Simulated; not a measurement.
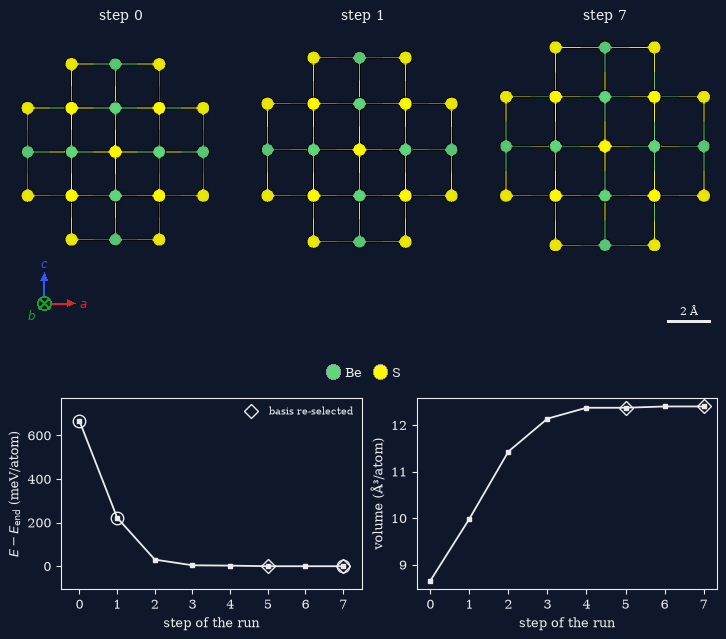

Frames of a relaxation of a crystal of BeS (built on the rocksalt type), marked on the history of the run. The picture is a ball-and-stick view of the conventional cell (4 times the calculation's cell), seen along the b axis. Lengths and directions refer to the drawn axes.

Level of theory: DFT, PBE, plane waves, PAW.

Input
```yaml
crystal:
  lattice:
    - [0.0, 2.053437, 2.053437]
    - [2.053437, 0.0, 2.053437]
    - [2.053437, 2.053437, 0.0]
  atoms:
    - { symbol: Be, position: [0.0, 0.0, 0.0] }
    - { symbol: S, position: [0.5, 0.5, 0.5] }
kpoints:
  mp_grid: { grid: [10, 10, 10] }
hamiltonian:
  xc: pbe
scf:
  occupations: { method: fermi_dirac, width: 0.02 }
relax:
  f_tol: 0.005
  cell: {}
output:
  write_density: true
  write_potential: true
  elf: true
  volumetric_format: npy
```

Command:
```bash
dft run input.yaml --threads 2 --pin off --max-ram 2211MiB --backend cpu --events-out ev --progress --plain --runs-dir out
```

Q: Describe the path.

A: No atom moves by more than 0.005 Å relative to the cell. The drawn cell changes as follows: a = b = c 4.107 → 4.629 Å (+12.7 %); the volume changes by +43.2 %. Among the contacts that change: S2–S2 2.904 → 3.273 Å, Be1–S2 2.053 → 2.315 Å. The space group stays Fm-3m (No. 225). The energy falls by 666 meV per atom in 5 accepted moves (7 points after the start). All forces vanish by symmetry, so only the cell relaxes. The pressure goes from 75.90 to 0.01 GPa. At 2 points the geometry stayed and the basis and grid were re-selected for the new cell (energy shift of 2.8 meV per atom at most each time). Energy changes below include the shifts from bases selected anew. From step 0 to 1: volume +15.3 %, energy −444 meV per atom. From step 1 to 7: volume +24.2 %, energy −223 meV per atom.

```csv
step,"E − E(0), meV/atom","pressure, GPa","volume, Å³/atom",note
0,0.00,75.90,8.659,
1,-443.74,35.03,9.988,
2,-636.04,10.06,11.432,
3,-662.12,2.16,12.139,
4,-663.64,-0.02,12.373,
5,-666.43,0.25,12.373,"same geometry, new basis"
6,-666.45,0.01,12.400,
7,-666.45,0.01,12.400,"same geometry, new basis"
```

Timing: the PBE relaxation behind this (2 atoms in its input) took 2.8 s of wall time on 2 threads of Arm Neoverse V2, with a peak memory of 0.28 GiB. The host was shared with other jobs. The program was a development build.
